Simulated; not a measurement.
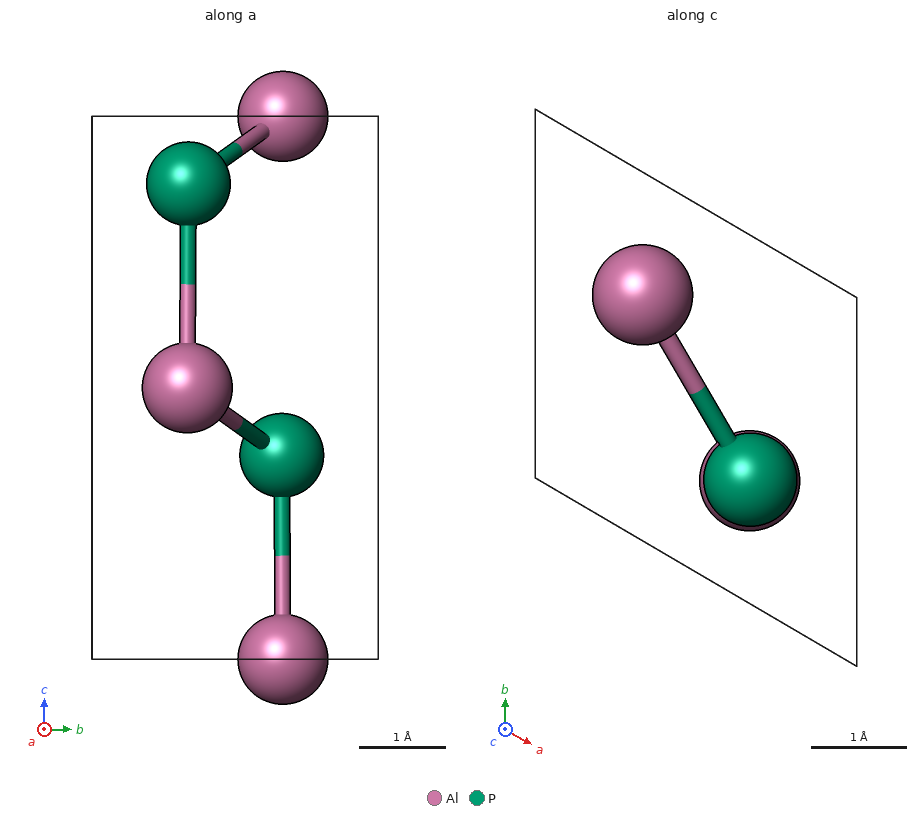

Shown here is a ball-and-stick view of the crystal, taken along the a axis and along the c axis. The frame is the simulation cell; atoms at its boundary are shown with their periodic copies.

The calculation's input:
```yaml
crystal:
  lattice:
    - [3.9245660016, 0.0, 0.0]
    - [-1.9622830008, 3.3485456711, 0.0]
    - [0.0, 0.0, 6.3521130264]
  atoms:
    - { symbol: Al, position: [0.33352808, 0.6670561599, -0.0003778286] }
    - { symbol: Al, position: [0.66647192, 0.3329438401, 0.4996221714] }
    - { symbol: P, position: [0.3314890289, 0.6629780578, 0.3753778286] }
    - { symbol: P, position: [0.6685109711, 0.3370219422, 0.8753778286] }
kpoints:
  mp_grid: { grid: [12, 12, 4] }
  band_path:
    path:
      - [0.0, 0.0, 0.0]
      - [0.5, 0.0, 0.0]
      - [0.3333333333, 0.3333333333, 0.0]
      - [0.0, 0.0, 0.5]
      - [0.5, 0.0, 0.5]
      - [0.3333333333, 0.3333333333, 0.5]
    npoints: 1
hamiltonian:
  xc: r2scan
scf:
  occupations: { method: fixed }
  n_extra_bands: 5
output:
  forces: true
  stress: true
  eigenvalues: true
```

The numbers come from DFT, r2SCAN, plane waves, PAW, using an energy cutoff of 500 eV, Brillouin-zone sampling on a 12×12×4 mesh, no spin polarisation.

### What is the electronic character?

A semiconductor at this level, with a gap of 2.14 eV, indirect; the smallest direct gap is 2.75 eV.

### What pressure does the calculation give for this cell?

The computed pressure is -1.3 GPa (stretched: it would shrink). The stress isn't hydrostatic: its largest component is 2.4 GPa in size.

The structure comes from a structure type filled with these elements by a generator (whether the compound takes this form wasn't checked). The cell was then strained or its atoms displaced on purpose. A calculation with the program used it as input.

The r2SCAN single point behind this (4 atoms in its input) took 33 s on 2 threads (processor not recorded). The program was a development build.
